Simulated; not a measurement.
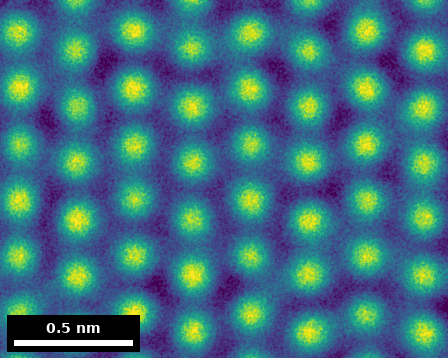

HAADF-like image of Mo (P6_3/mmc, No. 194) along [100]. Simulation: incoherent imaging, intensity Z^1.7 per atom, probe width 1.25 Å, thin sample. The probe carries 25 % of its weight in a tail 2.5 times as wide. The display is stretched by a gamma of 0.8; percentages refer to the linear signal. Shot noise and the speckle of an amorphous layer were added. Structure used: coordinates from a relaxation at fixed volume with the program, DFT PBE, spin-orbit coupling, plane waves, PAW; the starting structure was generated, so it need not be a known form of this composition.

### What can be read from this image?

The columns repeat on a rectangular net of 2.39 × 4.90 Å (plane group p2mg). All columns are alike (Mo). The shortest distance between visible columns is 2.39 Å in projection. Along the beam the structure repeats every 2.76 Å (by the cell; the image doesn't show it).

Cost: the PBE fixed-volume relaxation with spin-orbit coupling behind this (2 atoms in its input) took 28 s on 4 threads (processor not recorded). The program was a development build.
